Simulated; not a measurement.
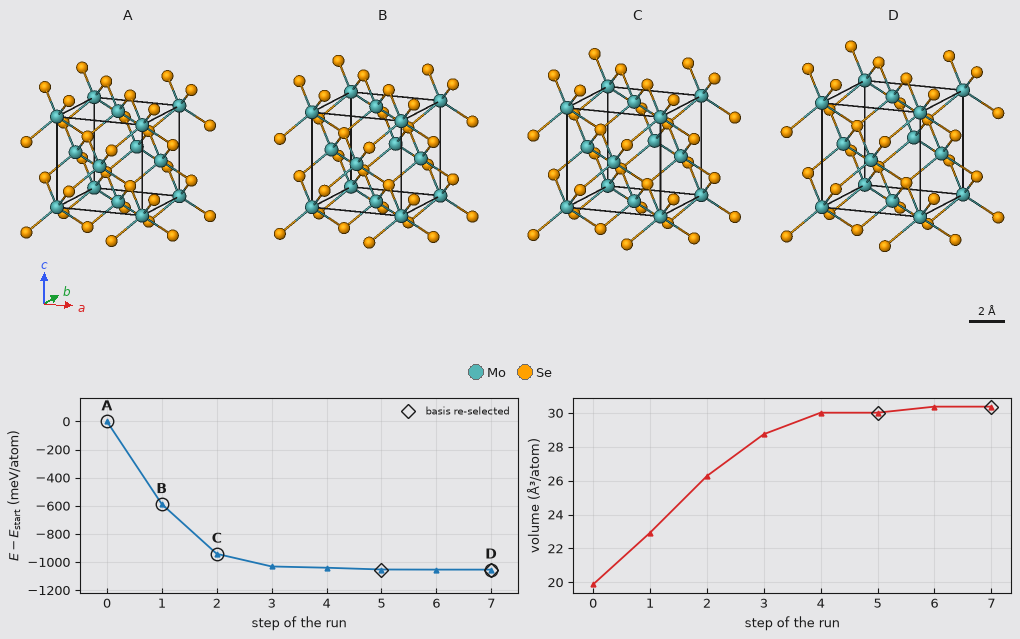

Frames of a relaxation of solid MoSe (built on the zinc blende type) (coarse preliminary run), marked on the history of the run. Style: ball-and-stick. Shown: the conventional cell (4 times the calculation's cell), slightly off an axis. Lengths and directions refer to the drawn axes.

Theory: DFT PBE+U, scalar-relativistic, plane waves, PAW. Settings: plane-wave cutoff 420 eV; k-point mesh 6 × 6 × 6; occupations gaussian; smearing width 0.1 eV; U Mo 4.38 eV; collinear spin; cell and atoms relaxed; force threshold 0.05 eV/Å; at most 80 steps.

Q: Describe the path.

A: The atoms keep their places relative to the cell (all moves are under 0.005 Å). The drawn cell changes as follows: a = b = c 5.418 → 6.240 Å (+15.2 %); the volume changes by +52.8 %. Some distances before and after: Mo–Se 2.346 → 2.702 Å. The space group stays F-43m (No. 216). The energy falls by 1053 meV per atom in 5 accepted moves (7 points after the start). All forces vanish by symmetry, so only the cell relaxes. The pressure goes from 38.64 to 0.11 GPa. The SCF was repeated twice at an unchanged geometry on a basis and grid sized afresh for the cell, which shifted the energy by 12.6 meV per atom at most. Cost: 41 s on 1 thread of Intel(R) Xeon(R) Platinum 8375C CPU @ 2.90GHz (Ice Lake), with other jobs on the host, peak memory 0.45 GiB. Energy changes below include the shifts from bases selected anew. From step 0 to 1: volume +15.3 %, energy −588 meV per atom. From step 1 to 2: volume +14.6 %, energy −353 meV per atom. From step 2 to 7: volume +15.6 %, energy −112 meV per atom.
